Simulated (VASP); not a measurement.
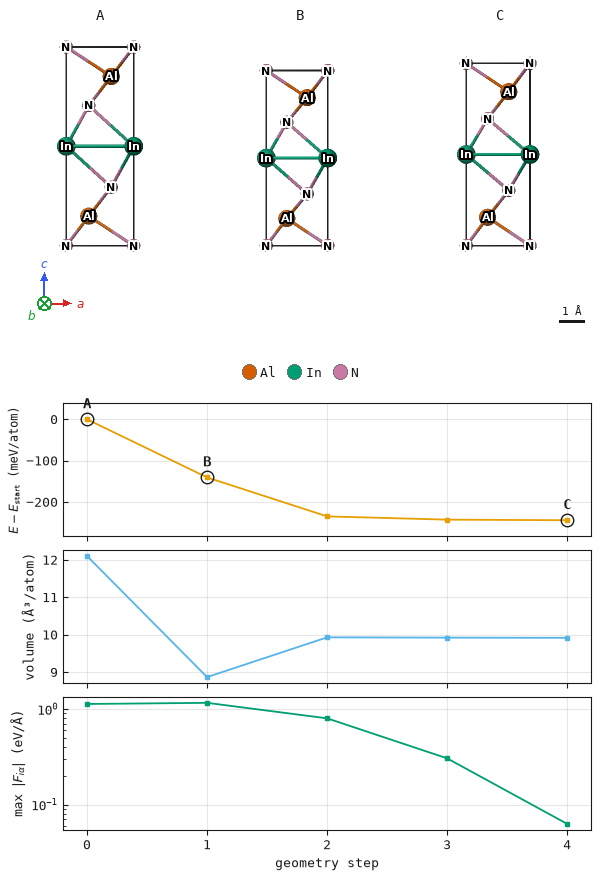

Frames of a relaxation of solid Al2InN3 (a generated structure, set up in P-3m1), marked on the history of the run. Style: ball-and-stick. Shown: the cell of the calculation, along the b axis.

The run lets cell and atoms move.

All numbers below come from Kohn-Sham DFT of a periodic cell, PBE, VASP PAW PBE potentials, recommended (VASP 6.6.1).

The input:
```
PREC = Normal
ENCUT = 520
EDIFF = 1E-4
ISMEAR = 0
SIGMA = 0.15
LREAL = False
LASPH = True
NELM = 60
ALGO = Fast
ISIF = 3
LWAVE = False
LCHARG = False
GGA = PE
IBRION = 2
NSW = 24
EDIFFG = -0.08
```

Run as
```bash
cat potpaw_PBE.64/Al/POTCAR potpaw_PBE.64/In_d/POTCAR potpaw_PBE.64/N/POTCAR > POTCAR
mpirun -np 1 vasp_std > vasp.out
```

Question: What happens along the run?

Answer: After 4 geometry steps the energy has fallen by 244 meV per atom. The largest force component goes from 1.1 to 0.063 eV/Å. The pressure goes from −26.99 to 0.37 GPa. The largest moves relative to the cell, 0.064 Å, are those of N atoms. Largest moves by element: N 0.064 Å, Al 0.053 Å. In stays in place. The drawn cell changes as follows: a = b 3.203 → 3.027 Å (−5.5 %), c 8.173 → 7.499 Å (−8.2 %); the volume changes by −18.1 %. Among the contacts that change: In–N 2.499 → 2.289 Å, In–In 3.203 → 3.027 Å, Al–N 2.202 → 2.069 Å, Al–N 2.210 → 2.100 Å. Among the angles between lasting bonds that change: In–N–In 79.7° → 82.8°. The space group stays P-3m1 (No. 164). The volume changes by over a tenth within one run on a fixed set of plane waves, so the end point should be relaxed again from the new cell. From step 0 to 1: Al atoms move most (0.05 Å), volume −26.7 %, energy −140 meV per atom. From step 1 to 4: N atoms move most (0.06 Å), volume +11.8 %, energy −104 meV per atom.

```csv
step,"E − E(0), meV/atom","largest force component, eV/Å","pressure, GPa","volume, Å³/atom"
0,0.00,1.1299,-26.99,12.103
1,-140.50,1.1611,31.76,8.868
2,-234.71,0.7994,0.41,9.931
3,-242.62,0.3048,0.19,9.923
4,-244.00,0.0628,0.37,9.917
```

Run time: the PBE cell relaxation behind this (6 atoms in its input) took 44 s of wall time on one MPI rank of Intel Xeon Platinum 8259CL (Skylake/Cascade Lake). The host was shared, so the time is rough.
